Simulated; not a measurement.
**ZnCdTe2: a closer look at a trial structure**

This session takes a relaxed cell of ZnCdTe2 and sets out to get its elastic tensor, get the carriers' masses and repeat the electronic structure at other levels of theory.

Method: DFT PBE, scalar-relativistic, plane waves, PAW, unless a step names another level.

1 further run of the same task is left out (it didn't finish).

## Step 1: The structure to begin with

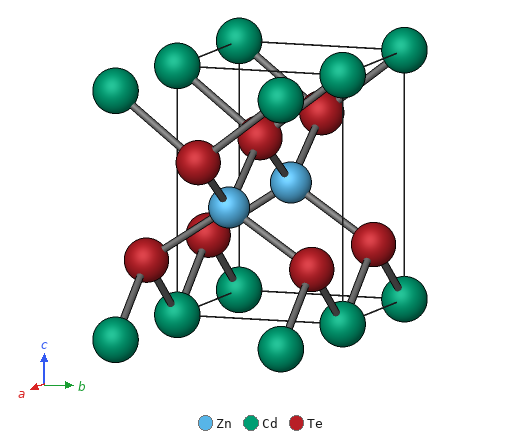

The starting structure, seen slightly off an axis (zinc blue, cadmium teal, tellurium red). 2×1×1 cells are drawn. Atoms on the faces are drawn again on the opposite ones.

Coordinates:

```xyz
4
Lattice="4.5107 0.0000 0.0000 0.0000 4.5107 0.0000 0.0000 0.0000 6.4381" Properties=species:S:1:pos:R:3 pbc="T T T"
Zn    2.2553    2.2553    3.2191
Cd    0.0000    0.0000    0.0000
Te    2.2553    0.0000    1.7365
Te    0.0000    2.2553    4.7016
```

The cell was relaxed beforehand at this level, from a generated guess; it needn't be the stable form of this composition. At a tolerance of 0.02 Å it has space group P-4m2 (No. 115); it has 32.75 Å³/atom, an uncorrected energy of -0.45 eV/atom over the elements and, on its mesh, gap 0.72 eV.

## Step 2: Elastic constants, atoms relaxed

The input, input.yaml:

```yaml
crystal:
  lattice:
    - [4.5109098091, 0.0, 0.0]
    - [0.0, 4.5109098091, 0.0]
    - [0.0, 0.0, 6.4371879139]
  atoms:
    - { symbol: Zn, position: [0.5, 0.5, 0.5] }
    - { symbol: Cd, position: [0.0, 0.0, 0.0] }
    - { symbol: Te, position: [0.5, 0.0, 0.2697866151] }
    - { symbol: Te, position: [0.0, 0.5, 0.7302133849] }
basis:
  ecutwfc: 420
kpoints:
  mp_grid: { grid: [6, 6, 4] }
hamiltonian:
  xc: pbe
scf:
  occupations: { method: fixed }
output:
  forces: true
  stress: true
  eigenvalues: true
  polarization: {}
elastic:
  mode: relaxed_ion
  stencil: two_point
```

Command:

```sh
dft run input.yaml --threads 1 --pin off --max-ram 2560MiB --backend cpu --events-out ev --progress --plain --runs-dir out
```

The log of the run:

```text
Warning: RAYON_NUM_THREADS=1 ignored (pool sized by the plan → 1); use --threads N
Engine: dft, x86_64-unknown-linux-gnu
Pseudopotentials: kind: paw
Pseudopotential: Zn, paw, valence charge 12, recommended cutoff 420 eV (normal), Zn.paw
Pseudopotential: Cd, paw, valence charge 20, recommended cutoff 420 eV (normal), Cd.paw
Pseudopotential: Te, paw, valence charge 16, recommended cutoff 420 eV (normal), Te.paw
Functional definition: PBE
  parameter kappa = 0.804
  parameter beta = 0.06672455060314922
  exchange = pbe_x(kappa = kappa, mu = beta*pi^2/3)
  correlation = pbe_c(beta = beta)
Crystal: 4 atoms, lattice volume = 130.986 Å³
Basis set: ecut = 420 eV, 2549 PW (Γ), exchange–correlation on 64×64×90 points (8 copies of the dense FFT grid, shifted against one another)
Bands: 39, of which v1, the nominal top of the filled ones, is band 32 counted from 1 (31 counted from 0)
Symmetry: 8 space group operations
Space group: P-4m2 (ITA 115), of the structure as read, at distance tolerance 5.1e-5 Å
k-points: 30 of 144 (time reversal used)
Non-local potential: Zn, projectors of the file, l = 0: 2, l = 1: 2, l = 2: 3, l = 3: 1
Non-local potential: Cd, projectors of the file, l = 0: 3, l = 1: 2, l = 2: 2, l = 3: 1
Non-local potential: Te, projectors of the file, l = 0: 2, l = 1: 2, l = 2: 2, l = 3: 2
PAW form: soft (Blöchl's): semilocal exchange-correlation on the pseudo side does not see the compensation charge
PAW one-centre angular grid: Zn, 590 points (default); XC on 64 Gauss nodes
PAW one-centre angular grid: Cd, 590 points (default); XC on 64 Gauss nodes
PAW one-centre angular grid: Te, 590 points (default); XC on 64 Gauss nodes
Initial density: superposition of atomic densities (neutral atoms: chi_scale 0, normalization atom), corrected by the library's trained network
Initial wavefunctions: pseudopotential atomic-orbital guess
Functional: x = pbe(κ = 0.804, μ = 0.2195149727645171), c = pbe(β = 0.06672455060314922)
SCF iter   1: F=—  HF=-25535.216054 eV  |F-HF|=—  |Δ(HF+E_count)|=         —  Δρ=1.19e-3  dr2=4.09e-3  ethr=1.77e-3  ⟨swp⟩=5.0  Hψ=3864  notcnv=0  defer=145
preconditioner: auto → Resta (q_TF=auto, 2.421 Å⁻¹)  ε∞=4.3  [insulator: Δε(μ)=0.707 eV  Ē_g=10.648 eV  n_scr=36 (ndim 8)  ℏωp=19.5 eV  f_vac=0.164  ε∞_Penn≈4.3]
SCF iter   2: F=—  HF=-25535.215589 eV  |F-HF|=—  |Δ(HF+E_count)|=   4.65e-4  Δρ=7.72e-4  dr2=1.50e-3  ethr=6.39e-6  ⟨swp⟩=2.3  Hψ=2024  notcnv=0  defer=147
SCF iter   3: F=—  HF=-25535.215719 eV  |F-HF|=—  |Δ(HF+E_count)|=   1.30e-4  Δρ=7.03e-4  dr2=3.45e-4  ethr=2.34e-6  ⟨swp⟩=2.0  Hψ=1715  notcnv=0  defer=147
SCF iter   4: F=—  HF=-25535.215535 eV  |F-HF|=—  |Δ(HF+E_count)|=   1.84e-4  Δρ=1.64e-4  dr2=5.89e-5  ethr=5.39e-7  ⟨swp⟩=2.0  Hψ=1503  notcnv=0  defer=148
SCF iter   5: F=—  HF=-25535.215519 eV  |F-HF|=—  |Δ(HF+E_count)|=   1.54e-5  Δρ=8.20e-5  dr2=1.69e-5  ethr=9.20e-8  ⟨swp⟩=2.2  Hψ=1697  notcnv=0  defer=80
SCF iter   6: F=—  HF=-25535.215544 eV  |F-HF|=—  |Δ(HF+E_count)|=   2.48e-5  Δρ=4.71e-5  dr2=3.39e-6  ethr=2.64e-8  ⟨swp⟩=2.0  Hψ=1652  notcnv=0  defer=64
SCF iter   7: F=—  HF=-25535.215547 eV  |F-HF|=—  |Δ(HF+E_count)|=   2.42e-6  Δρ=1.07e-5  dr2=2.06e-7  ethr=5.30e-9  ⟨swp⟩=2.0  Hψ=2042  notcnv=0  defer=58
SCF iter   8: F=—  HF=-25535.215547 eV  |F-HF|=—  |Δ(HF+E_count)|=   5.14e-7  Δρ=3.56e-6  dr2=2.20e-8  ethr=3.22e-10  ⟨swp⟩=2.0  Hψ=1929  notcnv=0  defer=58
SCF iter   9: F=—  HF=-25535.215547 eV  |F-HF|=—  |Δ(HF+E_count)|=   3.68e-8  Δρ=1.31e-6  dr2=2.21e-9  ethr=3.44e-11  ⟨swp⟩=2.0  Hψ=1652  notcnv=0  defer=58
SCF iter  10: F=—  HF=-25535.215547 eV  |F-HF|=—  |Δ(HF+E_count)|=   2.58e-9  Δρ=3.48e-7  dr2=1.92e-10  ethr=3.46e-12  ⟨swp⟩=2.0  Hψ=1652  notcnv=0  defer=58
SCF iter  11: F=—  HF=-25535.215547 eV  |F-HF|=—  |Δ(HF+E_count)|=  1.89e-10  Δρ=1.08e-7  dr2=1.79e-11  ethr=3.01e-13 (applied; sched 1.00e-12)  ⟨swp⟩=2.0  Hψ=1930  notcnv=0  defer=58
SCF iter  12: F=—  HF=-25535.215547 eV  |F-HF|=—  |Δ(HF+E_count)|=  2.55e-11  Δρ=4.54e-8  dr2=4.32e-12  ethr=2.80e-14 (applied; sched 1.00e-12)  ⟨swp⟩=2.0  Hψ=1950  notcnv=0  defer=58
SCF iter  13: F=—  HF=-25535.215547 eV  |F-HF|=—  |Δ(HF+E_count)|=  3.64e-12  Δρ=4.14e-8  dr2=1.25e-12  ethr=6.75e-15 (applied; sched 1.00e-12)  ⟨swp⟩=2.0  Hψ=1952  notcnv=0  defer=58
SCF iter  14: F=-25535.215547 eV  HF=-25535.215547 eV  |F-HF|=3.64e-12  |Δ(HF+E_count)|=    0.00e0  Δρ=5.83e-9  dr2=3.75e-14  ethr=1.00e-12  ⟨swp⟩=11.1  Hψ=6749  notcnv=0
SCF 1 converged in 14 iterations: F = -25535.215547 eV  dr2 = 3.75e-14
relax step   1: F+E_penalty+E_count = -25535.21554711 eV  Δ(F+E_penalty+E_count) = +0.000e0 eV  max|allowed force component| = 1.083e-4 eV/Å  Δτ_max = 0.0000 Å  (14 SCF iters, accepted)
[... from here on, the SCF cycles and remarks between the steps are left out, and one step in 2 is shown ...]
relax step   2: F+E_penalty+E_count = -25535.21554711 eV  Δ(F+E_penalty+E_count) = +5.202e-10 eV  max|allowed force component| = 1.247e-4 eV/Å  Δτ_max = 0.0000 Å  (10 SCF iters, rejected (line search))
relax step   1: F+E_penalty+E_count = -25535.21541297 eV  Δ(F+E_penalty+E_count) = +0.000e0 eV  max|allowed force component| = 1.060e-2 eV/Å  Δτ_max = 0.0000 Å  (14 SCF iters, accepted)
relax step   3: F+E_penalty+E_count = -25535.21543227 eV  Δ(F+E_penalty+E_count) = -2.222e-6 eV  max|allowed force component| = 1.711e-3 eV/Å  Δτ_max = 0.0009 Å  (10 SCF iters, accepted)
relax step   5: F+E_penalty+E_count = -25535.21543259 eV  Δ(F+E_penalty+E_count) = -5.122e-9 eV  max|allowed force component| = 1.372e-5 eV/Å  Δτ_max = 0.0000 Å  (7 SCF iters, accepted)
relax step   2: F+E_penalty+E_count = -25535.21544437 eV  Δ(F+E_penalty+E_count) = -1.652e-5 eV  max|allowed force component| = 4.947e-3 eV/Å  Δτ_max = 0.0019 Å  (11 SCF iters, accepted)
relax step   4: F+E_penalty+E_count = -25535.21544662 eV  Δ(F+E_penalty+E_count) = -5.198e-8 eV  max|allowed force component| = 4.031e-4 eV/Å  Δτ_max = 0.0001 Å  (8 SCF iters, accepted)
relax step   1: F+E_penalty+E_count = -25535.21545920 eV  Δ(F+E_penalty+E_count) = +0.000e0 eV  max|allowed force component| = 1.486e-3 eV/Å  Δτ_max = 0.0000 Å  (13 SCF iters, accepted)
relax step   3: F+E_penalty+E_count = -25535.21545949 eV  Δ(F+E_penalty+E_count) = -2.910e-7 eV  max|allowed force component| = 5.100e-8 eV/Å  Δτ_max = 0.0002 Å  (8 SCF iters, accepted)
relax step   2: F+E_penalty+E_count = -25535.21545358 eV  Δ(F+E_penalty+E_count) = +8.265e-8 eV  max|allowed force component| = 1.654e-3 eV/Å  Δτ_max = 0.0004 Å  (9 SCF iters, rejected (line search))
relax step   1: F+E_penalty+E_count = -25535.21548892 eV  Δ(F+E_penalty+E_count) = +0.000e0 eV  max|allowed force component| = 9.709e-3 eV/Å  Δτ_max = 0.0000 Å  (12 SCF iters, accepted)
relax step   3: F+E_penalty+E_count = -25535.21550736 eV  Δ(F+E_penalty+E_count) = -6.317e-7 eV  max|allowed force component| = 2.785e-3 eV/Å  Δτ_max = 0.0011 Å  (9 SCF iters, accepted)
relax step   5: F+E_penalty+E_count = -25535.21550846 eV  Δ(F+E_penalty+E_count) = -3.402e-9 eV  max|allowed force component| = 7.340e-5 eV/Å  Δτ_max = 0.0000 Å  (7 SCF iters, accepted)
relax step   1: F+E_penalty+E_count = -25535.21548892 eV  Δ(F+E_penalty+E_count) = +0.000e0 eV  max|allowed force component| = 9.709e-3 eV/Å  Δτ_max = 0.0000 Å  (12 SCF iters, accepted)
relax step   3: F+E_penalty+E_count = -25535.21550736 eV  Δ(F+E_penalty+E_count) = -6.318e-7 eV  max|allowed force component| = 2.785e-3 eV/Å  Δτ_max = 0.0011 Å  (9 SCF iters, accepted)
relax step   5: F+E_penalty+E_count = -25535.21550846 eV  Δ(F+E_penalty+E_count) = -3.383e-9 eV  max|allowed force component| = 7.340e-5 eV/Å  Δτ_max = 0.0000 Å  (7 SCF iters, accepted)
relax step   1: F+E_penalty+E_count = -25535.21553054 eV  Δ(F+E_penalty+E_count) = +0.000e0 eV  max|allowed force component| = 3.215e-6 eV/Å  Δτ_max = 0.0000 Å  (11 SCF iters, accepted)
relax step   1: F+E_penalty+E_count = -25535.21553054 eV  Δ(F+E_penalty+E_count) = +0.000e0 eV  max|allowed force component| = 3.213e-6 eV/Å  Δτ_max = 0.0000 Å  (11 SCF iters, accepted)
[... 10 lines left out ...]
SCF 42 converged in 9 iterations: F = -25535.215531 eV  dr2 = 3.23e-14
NSCF: frozen V_eff on 42 k-points
NSCF: frozen V_eff on 33 k-points
SCF converged after 10 iterations
Free energy (F): -25535.215547 eV
Harris-Foulkes:  -25535.215547 eV  (|F-HF|=0.00e0)
Internal energy: -25535.215547 eV  (E = F + TS)
E sigma→0 (E₀):  -25535.215547 eV
Fermi energy:    6.631594 eV
--- Per-component energies (eV) ---
  E_band       = -1094.039883
  E_kinetic    = 995.423616
  E_local      = -8920.992123  (includes V_loc(G=0)·N_el)
  E_nonlocal   = 27.225409
  E_hartree    = 4491.733761
  E_xc         = -561.221086
  E_vxc        = -480.126983  (∫ρ·V_xc dr)
  E_paw        = -15236.966966  (= ΣΔE_a)
  E_vpaw       = -1699.036601  (= ΣTr[D̂ρ^β])
  E_aug_tail   = -0.000724  (compensation charges beyond the density's cutoff)
  E_ewald      = -6330.417435
  E_smearing   = -0.000000  (= −TS)
  E_closure    = 0.000000  (closes the sum)
  Σ components = -25535.215547   (vs F -25535.215547, Δ=0.00e0)
--- Forces (eV/Å), atoms counted from 1 ---
  atom   1  Zn     0.00000000     0.00000000     0.00000000
  atom   2  Cd     0.00000000     0.00000000     0.00000000
  atom   3  Te    -0.00000000     0.00000000     0.00000002
  atom   4  Te    -0.00000000     0.00000000    -0.00000002
  max |Σ_I F_I| component: 3.86e-17 eV/Å
--- Stress (GPa, compression-positive) ---
        0.000317       0.000000      -0.000000
        0.000000       0.000317       0.000000
       -0.000000       0.000000      -0.001559
  P = ⅓ Tr σ = -0.0003 GPa (-0.003 kbar)
--- Band table (eV; the first three rows and the last of 30) ---
[... 4 lines left out ...]
--- Elastic constants: 4 strain directions × 2 members + reference (group order 8) ---
  dense FFT box of the reference and of every strained cell: 32×32×45
  strains applied: 11, 33, 23, 12; error gains: componentwise 1.00 (the most a stress slope's error grows in a printed constant), spectral 1.41 (1 for all six strains in a standard setting)
  reference relaxed by the batch: 3 steps; max|allowed force component| 1.08e-4 eV/Å at the deck's positions, 3.13e-8 at the last accepted step, 1.82e-8 by the solve of record
  largest displacement 1.4e-5 Å; the constants are those of the deck's cell at these positions:
  atoms:
    - { symbol: Zn, position: [0.5, 0.5, 0.49999999999999994] }
    - { symbol: Cd, position: [1.6010600072035334e-34, 0.0, 0.0] }
    - { symbol: Te, position: [0.5, 0.0, 0.2697843858424596] }
    - { symbol: Te, position: [-1.0673733381356889e-35, 0.5, 0.7302156141575403] }
  C = ∂σ_k/∂η_j (tension-positive GPa; Voigt order 11 22 33 23 13 12):
        65.099     19.037     31.645      0.000      0.000      0.000
        19.037     65.099     31.645      0.000      0.000      0.000
        31.664     31.664     54.509      0.000      0.000      0.000
         0.000      0.000      0.000     22.799      0.000      0.000
         0.000      0.000      0.000      0.000     22.799      0.000
         0.000      0.000      0.000      0.000      0.000     10.885
  reference stress σ⁰ (GPa):     -0.000     -0.000      0.002     -0.000      0.000     -0.000
  C* (energy form; C + prestress term) asymmetry max|C*_kj − C*_jk| = 2.092e-2 GPa — a small one proves nothing (zero by symmetry where the batch's group is 432, −43m or m−3m); a large one is finite-difference/SCF noise where every solve meets its electron count
  moduli (Voigt/Reuss/Hill, GPa): K = 38.82/38.81/38.82   G = 18.12/15.96/17.04   E = 44.60   ν = 0.309
  mechanically stable: yes (min eigenvalue of sym C = 10.89 GPa)
  e, the proper piezoelectric tensor (elastic.mode: relaxed_ion; C/m²; rows x y z; Voigt order 11 22 33 23 13 12):
       0.00000    0.00000    0.00000    0.00000   -0.10892    0.00000
       0.00000    0.00000    0.00000    0.10892    0.00000    0.00000
      -0.10768    0.10768    0.00000    0.00000    0.00000    0.00000
  ±, each entry's uncertainty from the finite density of the strings (C/m²), an estimate: the size of the correction for it that the entry includes:
       0.00000    0.00000    0.00000    0.00000    0.00826    0.00000
       0.00000    0.00000    0.00000    0.00826    0.00000    0.00000
       0.00985    0.00985    0.00000    0.00000    0.00000    0.00000
  the group's symmetry takes up to 1.1e-7 C/m² out of the measured responses: error of the strings' finite density and of the mesh across them, as far as it breaks the symmetry (raise kpoints.mp_grid and any string_points); the largest step of a string from the reference is 0.013 rad
  the stresses are not corrected for the forces that the relaxations left standing (`elastic.f_tol`)
  strain η (Voigt 11):  stress-route row diagonal C_11 = 65.10 GPa, energy-path curvature d²(F+E_count+ΔE)/dδ²/Ω₀ = 65.05 GPa
         δ    σ_11 (GPa)             F (eV)   n_scf  n_hpsi   n_pw
    -2.000e-3      -0.1312      -25535.2154326       9   27908   2594   relax 5 steps, max|allowed force component| 1.37e-5 eV/Å
     2.000e-3       0.1292      -25535.2154466       7   26263   2598   relax 5 steps, max|allowed force component| 7.15e-6 eV/Å
  strain η (Voigt 33):  stress-route row diagonal C_33 = 54.51 GPa, energy-path curvature d²(F+E_count+ΔE)/dδ²/Ω₀ = 54.33 GPa
         δ    σ_33 (GPa)             F (eV)   n_scf  n_hpsi   n_pw
    -2.000e-3      -0.1077      -25535.2154595       8   16576   2590   relax 3 steps, max|allowed force component| 5.10e-8 eV/Å
     2.000e-3       0.1103      -25535.2154539       8   16695   2598   relax 3 steps, max|allowed force component| 5.02e-8 eV/Å
  strain η (Voigt 23):  stress-route row diagonal C_44 = 22.80 GPa, energy-path curvature d²(F+E_count+ΔE)/dδ²/Ω₀ = 22.75 GPa
         δ    σ_23 (GPa)             F (eV)   n_scf  n_hpsi   n_pw
    -2.000e-3      -0.0456      -25535.2155085       8   31061   2596   relax 6 steps, max|allowed force component| 2.96e-6 eV/Å
     2.000e-3       0.0456      -25535.2155085       8   31051   2596   relax 6 steps, max|allowed force component| 2.96e-6 eV/Å
  strain η (Voigt 12):  stress-route row diagonal C_66 = 10.89 GPa, energy-path curvature d²(F+E_count+ΔE)/dδ²/Ω₀ = 10.87 GPa
         δ    σ_12 (GPa)             F (eV)   n_scf  n_hpsi   n_pw
    -2.000e-3      -0.0218      -25535.2155305       9   25203   2598   relax 1 steps, max|allowed force component| 3.21e-6 eV/Å
     2.000e-3       0.0218      -25535.2155305       9   22672   2598   relax 1 steps, max|allowed force component| 3.21e-6 eV/Å
--- Formal polarisation (Berry phase): one branch of a lattice of values; only differences between neighbouring runs are physical ---
  axis  mesh            electronic          ionic      p = total  spread (rad)  least overlap  resolved gap  δp at fixed H ≤   (phases in cycles; p mod 2; gap in eV; gap and δp judge the states as solved, not the mesh's step, its correction or the SCF's stop)
  b1    6×6×4           0.00000000    14.00000000    14.00000000      0.000000         0.8014        0.7244           1.1e-5
  b2    6×6×4          -0.00000000    14.00000000    14.00000000      0.000000         0.8014        0.7244           1.1e-5
  b3    6×6×4           1.00000000    22.00000000    23.00000000      0.237299         0.7984        0.7244           8.3e-6
  quantum along a1:   0.06887628 e/Å² =   110.351962 µC/cm²
  quantum along a2:   0.06887628 e/Å² =   110.351962 µC/cm²
  quantum along a3:   0.09828827 e/Å² =   157.475176 µC/cm²
  P = (  0.48213394,   0.48213394,   1.13031515) e/Å² = (  772.463733,   772.463733,  1810.964520) µC/cm²  (mod the quanta)
```

Wall time 16 min (1 thread of Intel Xeon at 2.70GHz, shared host); peak memory 0.65 GiB.

What follows for a polycrystal (Hill averages; density 5.489 g/cm³):

| quantity | value |
| --- | --- |
| bulk modulus B | 38.8 GPa |
| shear modulus G | 17.0 GPa |
| B/G | 2.28 |
| universal anisotropy index | 0.68 |
| sound speeds v_l, v_t | 3348, 1762 m/s |
| Debye temperature Θ | 183 K |

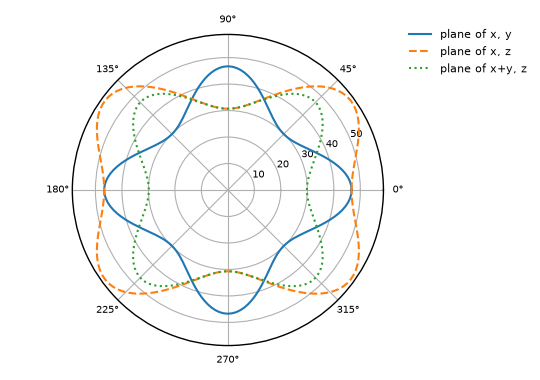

Young's modulus (GPa, as the radius) by direction in planes through the Cartesian axes; the angle runs from the first direction named to the second, and planes that repeat another are left out.

Proper relaxed-ion piezoelectric tensor e (C/m²; columns xx yy zz yz xz xy; signs follow the cell's orientation):

```
x    0.000  0.000  0.000  0.000 -0.109  0.000
y    0.000  0.000  0.000  0.109  0.000  0.000
z   -0.108  0.108  0.000  0.000  0.000  0.000
```

Strain coefficients d = e·C⁻¹ (pC/N):

```
x    0.00  0.00  0.00  0.00 -4.78  0.00
y    0.00  0.00  0.00  4.78  0.00  0.00
z   -2.34  2.34  0.00  0.00  0.00  0.00
```

## Step 3: Seeking the band edges over the whole zone

The input, input.yaml:

```yaml
crystal:
  lattice:
    - [4.5106990105, 0.0, 0.0]
    - [0.0, 4.5106990105, 0.0]
    - [0.0, 0.0, 6.4381156553]
  atoms:
    - { symbol: Zn, position: [0.5, 0.5, 0.5] }
    - { symbol: Cd, position: [0.0, 0.0, 0.0] }
    - { symbol: Te, position: [0.5, 0.0, 0.2697190502] }
    - { symbol: Te, position: [0.0, 0.5, 0.7302809498] }
basis:
  ecutwfc: 420
kpoints:
  mp_grid: { grid: [6, 6, 4] }
  band_path: { path: [VBM, CBM], npoints: 2 }
hamiltonian:
  xc: pbe
scf:
  occupations: { method: gaussian, width: 0.02 }
output:
  forces: false
  stress: false
  eigenvalues: true
checkpoint:
  read: start.run
  write: ck
  compress: false
  write_wavefunctions: false
  write_every: 100000
```

Command:

```sh
dft run input.yaml --threads 1 --pin off --max-ram 2560MiB --backend cpu --events-out ev --progress --plain --runs-dir out
```

The log of the run (excerpt; [...] marks lines left out):

```text
[...]
SCF converged after 3 iterations
Free energy (F): -25535.215607 eV
[...]
E sigma→0 (E₀):  -25535.215607 eV
Fermi energy:    6.993344 eV
[...]
--- Band table (eV; the first three rows and the last of 30) ---
[...]
```

Wall time 34 s (1 thread of Intel Xeon at 2.70GHz, shared host); peak memory 0.43 GiB.

start.run is the saved state of the run that this one goes on from.

## Step 4: Eigenvalues a small step from each edge

input.yaml: that of step 3 with these lines changed.

```diff
@@ -14,3 +14,2 @@
   mp_grid: { grid: [6, 6, 4] }
-  band_path: { path: [VBM, CBM], npoints: 2 }
 hamiltonian:
@@ -23,2 +22,35 @@
   eigenvalues: true
+  eigenstates:
+    kpoints:
+      - [0.0, 0.0, 0.0]
+      - [0.014358001, 0.0, 0.0]
+      - [-0.014358001, 0.0, 0.0]
+      - [0.0, 0.014358001, 0.0]
+      - [0.0, -0.014358001, 0.0]
+      - [0.0, 0.0, 0.020493159]
+      - [0.0, 0.0, -0.020493159]
+      - [0.01015264, 0.01015264, 0.0]
+      - [-0.01015264, -0.01015264, 0.0]
+      - [0.01015264, 0.0, 0.014490851]
+      - [-0.01015264, 0.0, -0.014490851]
+      - [0.0, 0.01015264, 0.014490851]
+      - [0.0, -0.01015264, -0.014490851]
+      - [0.008289596, 0.008289596, 0.011831731]
+      - [-0.008289596, -0.008289596, -0.011831731]
+      - [0.0, 0.0, 0.0]
+      - [0.014358001, 0.0, 0.0]
+      - [-0.014358001, 0.0, 0.0]
+      - [0.0, 0.014358001, 0.0]
+      - [0.0, -0.014358001, 0.0]
+      - [0.0, 0.0, 0.020493159]
+      - [0.0, 0.0, -0.020493159]
+      - [0.01015264, 0.01015264, 0.0]
+      - [-0.01015264, -0.01015264, 0.0]
+      - [0.01015264, 0.0, 0.014490851]
+      - [-0.01015264, 0.0, -0.014490851]
+      - [0.0, 0.01015264, 0.014490851]
+      - [0.0, -0.01015264, -0.014490851]
+      - [0.008289596, 0.008289596, 0.011831731]
+      - [-0.008289596, -0.008289596, -0.011831731]
+    e_range: [-2.224202, 2.224202]
 checkpoint:
```

Command:

```sh
dft run input.yaml --threads 1 --pin off --max-ram 2560MiB --backend cpu --events-out ev --progress --plain --runs-dir out
```

The log of the run (excerpt; [...] marks lines left out):

```text
[...]
NSCF: frozen V_eff on 30 k-points
SCF converged after 3 iterations
Free energy (F): -25535.215607 eV
[...]
E sigma→0 (E₀):  -25535.215607 eV
Fermi energy:    6.993344 eV
[...]
--- Band table (eV; the first three rows and the last of 30) ---
[...]
```

Wall time 23 s (1 thread of Intel Xeon at 2.70GHz, shared host); peak memory 0.43 GiB.

The search puts the valence top at k = (0.000, 0.000, 0.000) and the conduction bottom at (0.000, 0.000, 0.000), 0.72 eV apart.

Effective masses from the curvature, by central differences over 0.02 1/Å, in electron masses along Cartesian directions (n/a: flat, of the wrong sign, or not an extremum):

```
 carrier  band     x     y     z  [110]  [101]  [011]  [111]
    hole    32  2.89  2.89  0.54   0.54   0.91   0.91   0.54
    hole    31  0.06  0.06  0.54   0.06   0.12   0.12   0.10
electron    33  0.06  0.06  0.07   0.06   0.07   0.07   0.06
```

Spin-orbit coupling is left out. With atoms this heavy it splits and remixes the bands at the edges, so these masses, of holes above all, would change.

(Part 1 of 2 ends here.)
